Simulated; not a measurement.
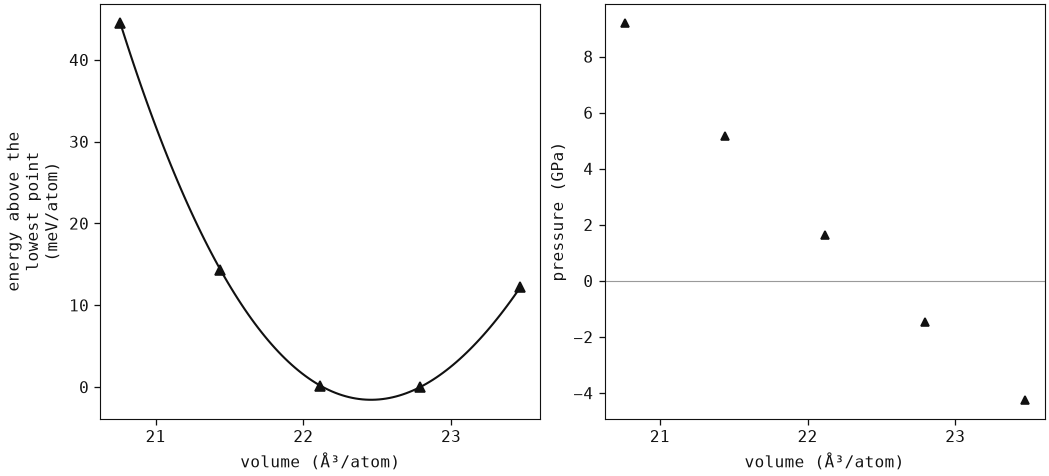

Plotted: energy above the lowest point and pressure against volume for Hf, space group Fm-3m (No. 225) (one of a set of cubic test structures, which need not be the stable phase).

Calculation (development build): equation of state of a cubic crystal from periodic Kohn-Sham density functional theory without spin, third-order Birch-Murnaghan fit to the free energies; pressure of the converged LAPW basis. Level: r2SCAN.

structure type fcc; atoms in cell 1; space group number 225; lattice centring face-centred primitive; k mesh 13×13×13; occupation method Fermi–Dirac; occupation width 0.1 eV; datasets all-electron LAPW; density tolerance 1e−09 eV; bands 22; nucleus point; search for lower states default.

Give the values behind the plot as a table.

| volume (Å³/atom) | energy above the lowest point (meV/atom) | pressure (GPa) |
| --- | --- | --- |
| 20.76 | 44.5 | 9.2 |
| 21.44 | 14.4 | 5.2 |
| 22.12 | 0.2 | 1.6 |
| 22.79 | 0.0 | −1.5 |
| 23.47 | 12.2 | −4.2 |

Caveats: cubic model structure, not the ambient form.
